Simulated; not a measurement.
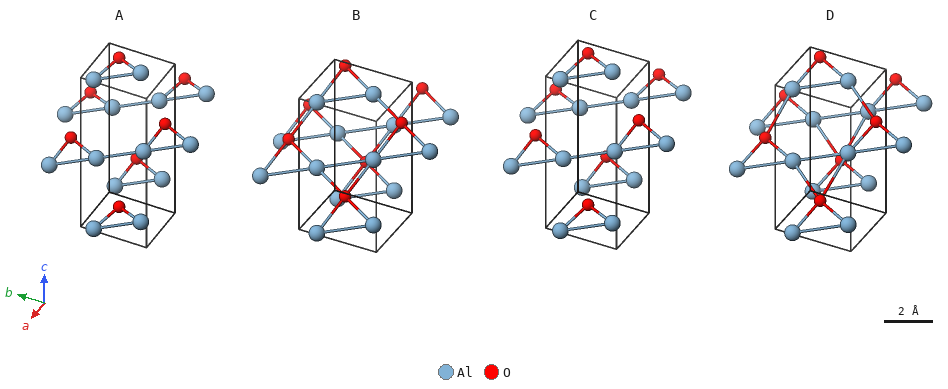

4 geometries from one relaxation of solid Al2O (built on the random type) (coarse preliminary run), in shuffled order. A ball-and-stick model of the cell of the calculation, seen from a free direction.

Case: random cell with space group Cmc2_1 (No. 36).

Computed with an electronic-structure code, DFT PBE, scalar-relativistic, plane waves, PAW. Set-up: plane-wave cutoff 420 eV; k-point mesh 6 × 6 × 4; occupations gaussian; smearing width 0.1 eV; no spin polarisation; cell and atoms relaxed; force threshold 0.04 eV/Å; at most 70 steps.

> Order the frames from highest to lowest energy.

A, C, D, B. They are steps 0, 2, 4, 12, at +10.188 eV per cell of the calculation, +2.352 eV per cell of the calculation, +0.584 eV per cell of the calculation relative to the last. The largest moves relative to the cell, 0.45 Å, are those of O atoms. By element the largest moves are O 0.45 Å, Al 0.31 Å. The drawn cell changes as follows: a = b 3.379 → 3.879 Å (+14.8 %), c 7.123 → 6.253 Å (−12.2 %), γ 103.6° → 99.6°; the volume changes by +17.4 %. Near-neighbour distances that change, for instance: Al–O 2.752 → 2.003 Å, Al–O 1.482 → 2.003 Å, Al–Al 2.089 → 2.504 Å. New near contacts form: Al–O (2.75 → 2.00 Å). Among the angles between lasting bonds that change: Al–O–Al 89.6° → 77.4°, Al–Al–O 134.8° → 128.7°. The space group (tolerance 0.01 Å) goes from Cmc2_1 (No. 36) to Fmmm (No. 69). The energy falls by 10.188 eV per cell of the calculation in 10 accepted moves (12 points after the start). The largest force component goes from 16 to 0.00056 eV/Å. Pressure: 83.50 GPa at the start and −0.02 GPa at the end. The SCF was repeated twice at an unchanged geometry on a basis and grid sized afresh for the cell, which shifted the energy by 0.201 eV per cell of the calculation at most. The run took 78 s on 1 thread of Arm Neoverse V1, with other jobs on the host, peak memory 0.36 GiB.
